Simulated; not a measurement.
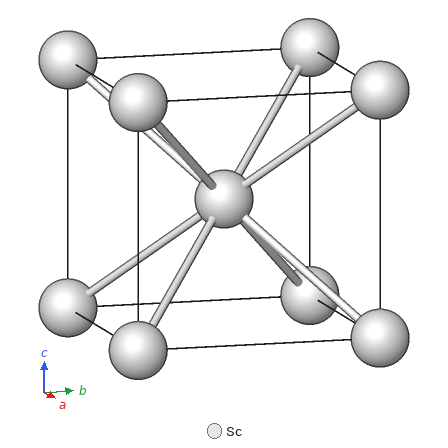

System: Sc, space group Im-3m (No. 229). The picture shows the conventional cell.

Structure:
```yaml
crystal:
  lattice:
    - [-1.83834, 1.83834, 1.83834]
    - [1.83834, -1.83834, 1.83834]
    - [1.83834, 1.83834, -1.83834]
  atoms:
    - { symbol: Sc, position: [0.00000, 0.00000, 0.00000] }
```

Input of one of the runs behind the figure:
```
crystal:
  lattice:
    - [-1.8134948119, 1.8134948119, 1.8134948119]
    - [1.8134948119, -1.8134948119, 1.8134948119]
    - [1.8134948119, 1.8134948119, -1.8134948119]
  atoms:
    - { symbol: Sc, position: [0.0, 0.0, 0.0], spin: 1.0 }
hamiltonian:
  xc: pbe
  pseudopotentials:
    kind: paw
    paw:
      Sc: "pseudopotentials/Sc.paw"
basis:
  ecutwfc: 420
  fft_grid_basis: typed
kpoints:
  mp_grid: { grid: [20, 20, 20], shift: [0, 0, 0] }
magnetization:
  spin_polarized: true
scf:
  occupations: { method: fermi_dirac, width: 0.05 }
output:
  stress: true
```

Method: plane-wave DFT, scalar-relativistic PAW made under PBE with cores redone for the functional, no dispersion; the given relaxed cell is scaled uniformly, energy at zero smearing counts from the unscaled cell, pressure at the given Fermi-Dirac smearing is positive in compression. Level: PBE, spin-polarised. The state reached is without moments.

```
       setting     value
   wave cutoff    420 eV
smearing width   0.05 eV
        k mesh  20×20×20
```

V(given) is 24.85 Å³/atom.

Predict the energy change per atom and pressure against V/V(given). The V/V(given) takes the values 0.88, 0.92, 0.96, 1.00, 1.04, 1.08, 1.12.

A third-order Birch–Murnaghan fit gives V0 = 24.84 Å³/atom, B0 = 53.3 GPa and B′ = 3.3. The energy change per atom is 70.77 meV at V/V(given) 0.88 and 50.93 meV at 1.12; the lowest computed point is at V/V(given) 1.00 (0.00 meV). The pressure falls from 8.38 GPa at V/V(given) 0.88 to −4.96 GPa at 1.12, and changes sign near 1.00.

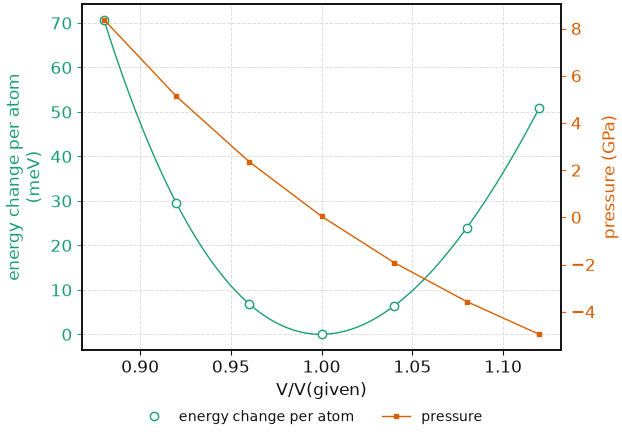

Time and hardware: 7 timed runs behind this (PBE equation of state) took 3.1 to 4.8 s of wall time each (median 4 s), on 2 threads of Arm Neoverse V1. Launch command: `dft run input.yaml --threads 2 --pin off --max-ram 6144MiB --backend cpu --events-out ev --progress --plain --runs-dir out`. The hosts were shared, and the program was a development build.
